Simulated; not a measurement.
## Band-structure calculation of CdO (part 2 of 2)

The same run, continued: CdO (F-43m, 2 atoms in the cell); DFT, HSE06, plane waves, PAW, no spin polarisation; cutoff 420 eV, 6×6×6 k-mesh, Fermi–Dirac smearing of 0.02 eV. The structure was built on a prototype by a generator. The geometry comes from this level: r2SCAN (a point of a series of strains). It belongs to a series of runs on one base structure; here: hydrostatic strain +1.0%.

Geometry of the input (Å; fractional positions):
```
0.0000  2.5611  2.5611
2.5611  0.0000  2.5611
2.5611  2.5611  0.0000
Cd 0.0000  0.0000  0.0000
O  0.2500  0.2500  0.2500
```

```
hybrid outer 2: dexx = +4.933e-7 eV, tail = 2.10e-8 eV, Δε = 5.56e-3 eV (about 1.55e-4 eV left of the loop's levels)
NSCF: frozen V_eff on 6 k-points
hybrid SCF converged: 2 outer / 9 inner (+7 warm-up), last move |dexx| = 4.93e-7 eV, tail = 2.10e-8 eV
Stability not checked: this state was not tested for a lower state beside it, because the functional holds exact exchange (a hybrid, or Hartree-Fock), whose exchange loop this test does not read (fock_operator; see scf.lower_state_search)
Free energy (F): -8824.804479 eV
Frozen-core exchange: fock
Harris-Foulkes:  -8824.804479 eV  (|F-HF|=1.19e-9)
Internal energy: -8824.804479 eV  (E = F + TS)
E sigma→0 (E₀):  -8824.804479 eV
Fermi energy:    7.958968 eV
--- Per-component energies (eV) ---
  E_band       = -522.681331
  E_kinetic    = 680.335197
  E_local      = -3701.845808  (includes V_loc(G=0)·N_el)
  E_nonlocal   = 83.074714
  E_hartree    = 1691.378421
  E_xc         = -199.302411
  E_vxc        = -249.100458  (∫ρ·V_xc dr)
  E_exx        = -107.490650  (= α·E_x^exact, valence–valence)
  E_paw        = -4189.950017  (= ΣΔE_a)
  E_vpaw       = -502.923280  (= ΣTr[D̂ρ^β])
  E_aug_tail   = 0.002370  (compensation charges beyond the density's cutoff)
  E_ewald      = -3080.377617
  E_core_change = -0.628665  (= ΣΔE_core)
  E_smearing   = -0.000000  (= −TS)
  E_closure    = -0.000012  (closes the sum)
  Σ components = -8824.804479   (vs F -8824.804479, Δ=0.00e0)
--- Forces (eV/Å), atoms counted from 1 ---
  atom   1  Cd     0.00000000    -0.00000000     0.00000000
  atom   2  O      0.00000000    -0.00000000     0.00000000
  max |Σ_I F_I| component: 8.56e-17 eV/Å
--- Stress (GPa, compression-positive) ---
       -2.781639       0.000000       0.000000
        0.000000      -2.781639       0.000000
       -0.000000       0.000000      -2.781639
  P = ⅓ Tr σ = -2.7816 GPa (-27.816 kbar)
--- Band table (eV; the first three rows and the last of 16) ---
  k-point 0: bands = ["-97.4208", "-57.1796", "-57.1796", "-57.1796", "-10.8021", "-0.3854", "-0.3854", "-0.3854", "0.4623", "0.4623", "7.4564", "7.4564", "7.4564", "8.4395", "21.3058", "21.3058", "21.3058"]
  k-point 1: bands = ["-97.4208", "-57.1810", "-57.1799", "-57.1799", "-10.7328", "-0.3109", "-0.3109", "-0.2664", "0.4576", "0.4576", "6.0949", "7.2894", "7.2894", "9.8853", "19.2777", "21.4232", "21.4232"]
  k-point 2: bands = ["-97.4206", "-57.1837", "-57.1804", "-57.1804", "-10.5977", "-0.2009", "-0.2009", "0.2028", "0.5045", "0.5045", "4.3256", "6.9458", "6.9458", "11.8750", "16.7191", "21.2549", "21.2549"]
  k-point 15: bands = ["-97.4205", "-57.1844", "-57.1825", "-57.1819", "-10.4517", "-0.0987", "0.1452", "0.3933", "0.5396", "0.9337", "4.2166", "5.3303", "5.6308", "14.7995", "16.4023", "18.4955", "19.1577"]
```

## File rho_z.tsv
```
# z_ang	rho[e/angstrom^3]
# format = dft-planar-average/11
# lattice	0.000000000	2.561074952	2.561074952
# lattice	2.561074952	0.000000000	2.561074952
# lattice	2.561074952	2.561074952	0.000000000
# sites	2
# site	48	0.000000000	0.000000000	0.000000000
# site	8	1.280537476	1.280537476	1.280537476
0.000000	1.925328e0
0.144876	1.882274e0
0.289753	1.698240e0
0.434629	1.453366e0
0.579505	1.218693e0
0.724381	1.027651e0
0.869258	8.782214e-1
1.014134	7.491704e-1
1.159010	6.190196e-1
1.303886	4.817942e-1
1.448763	3.511947e-1
1.593639	2.465743e-1
1.738515	1.744706e-1
1.883392	1.285304e-1
2.028268	1.014324e-1
2.173144	8.957751e-2
2.318020	9.257915e-2
2.462897	1.151337e-1
2.607773	1.707331e-1
2.752649	2.832052e-1
2.897526	4.788670e-1
3.042402	7.683258e-1
3.187278	1.128321e0
3.332154	1.496700e0
3.477031	1.787725e0
```

## File v_z.tsv
```
# z_ang	v_es[eV]	v_tot[eV]
# format = dft-planar-average/11
# xc	hse06
# density_cutoff_ev	1680
# datasets	Cd=:simpson_from_first_knot:soft:fock:shift=0	O=:simpson_from_first_knot:soft:fock:shift=0
# lattice	0.000000000	2.561074952	2.561074952
# lattice	2.561074952	0.000000000	2.561074952
# lattice	2.561074952	2.561074952	0.000000000
# sites	2
# site	48	0.000000000	0.000000000	0.000000000
# site	8	1.280537476	1.280537476	1.280537476
0.000000	3.834757e0	-6.293505e0
0.144876	3.392656e0	-7.013176e0
0.289753	2.765376e0	-7.777017e0
0.434629	2.341416e0	-8.182318e0
0.579505	2.223925e0	-8.161863e0
0.724381	2.501884e0	-7.600273e0
0.869258	3.303555e0	-6.403101e0
1.014134	4.635455e0	-4.577516e0
1.159010	6.330657e0	-2.300048e0
1.303886	8.092180e0	4.059733e-2
1.448763	9.704740e0	2.246037e0
1.593639	1.116589e1	4.303681e0
1.738515	1.222145e1	5.899156e0
1.883392	1.251621e1	6.685358e0
2.028268	1.235380e1	6.776537e0
2.173144	1.197811e1	6.405042e0
2.318020	1.132845e1	5.827823e0
2.462897	1.036816e1	4.825613e0
2.607773	9.174195e0	3.163222e0
2.752649	7.948723e0	1.290811e0
2.897526	6.829839e0	-4.879341e-1
3.042402	5.884666e0	-2.139291e0
3.187278	5.107489e0	-3.566686e0
3.332154	4.499993e0	-4.752182e0
3.477031	4.075602e0	-5.676792e0
```

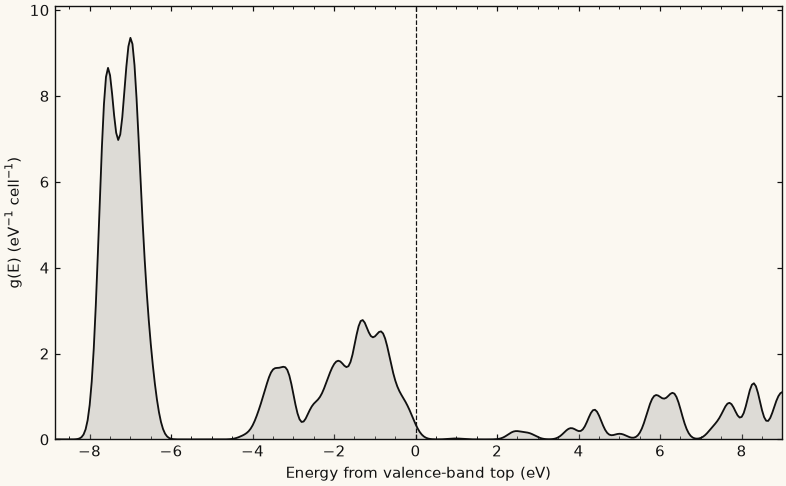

Figure 1. Density of states (the curve is built from the levels of the k mesh with Gaussians 0.4 eV wide, which also blur the band edges), with energies from the valence-band top. There is a gap of 0.98 eV on the k-point mesh. Small ripples come from the finite k-point mesh.

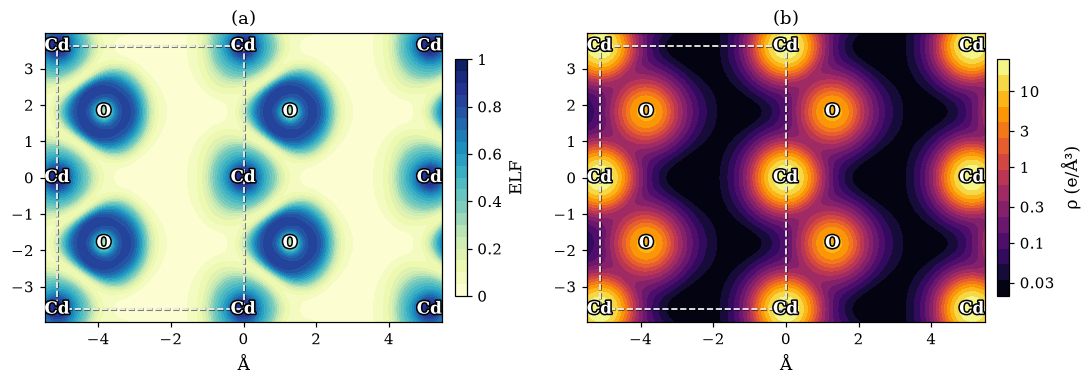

Figure 2. (a) ELF; (b) valence charge density (pseudo) on the (101) plane of the conventional cell. The section cuts through Cd and O sites. Cd–O (2.22 Å): ρ is about 0.47 e/Å³ halfway; the ELF peaks at about 0.85 in the valence shell of O, 0.6 Å from its nucleus, and drops to about 0.10 between the two atoms. Away from the nuclei the density in this plane falls to 0.01 e/Å³ at its lowest. The strong features right at Cd lie inside the PAW spheres (semicore, d or f shells) and say nothing about bonding. In a PAW calculation such maps are meaningful between the atoms, not at the nuclei.

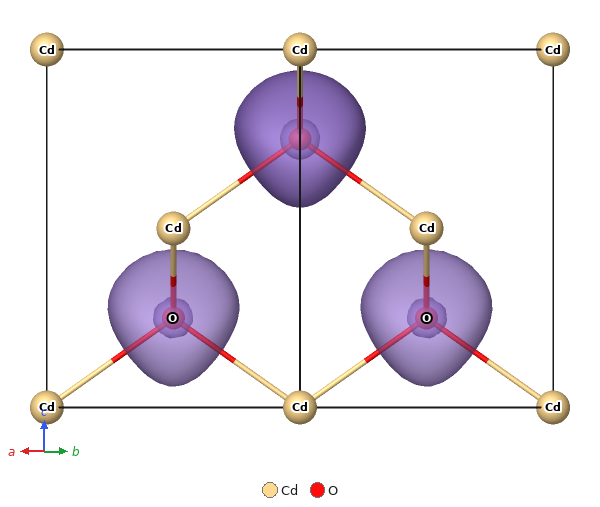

Figure 3. Isosurface of the ELF at 0.6 (purple), seen along [110]. Core shells and regions of very low density are left out. Sticks mark near contacts. The outline is the cell set on symmetry axes. Along the contacts the grid gives the following. Cd–O (2.22 Å): the ELF peaks at about 0.85 in the valence shell of O, 0.6 Å from its nucleus, and drops to about 0.10 between the two atoms.

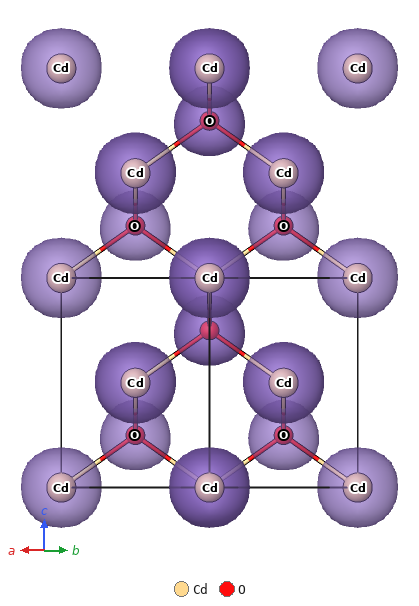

Figure 4. Isosurface of the valence pseudo-density at 0.6 e/Å³ (purple), seen along [110]. Sticks mark near contacts. The outline is the cell set on symmetry axes. At this value the density breaks into separate islands; it holds about 85 % of the electrons treated as valence (semicore included). It is pinched off along the Cd–O (2.22 Å) contacts. On the grid the lowest density along these lines, outside the cores, is 0.46 e/Å³ (Cd–O, 2.22 Å).

Cost: the HSE06 single point behind this (2 atoms in its input) took 29 s of wall time on 4 threads of AMD EPYC 7R43 (Zen 3), with a peak memory of 1.1 GiB. The command was `dft run input.yaml --threads 4 --pin off --max-ram 4608MiB --backend cpu --events-out ev --progress --plain --runs-dir out`. The host was shared, so the time is rough. The program was a development build.
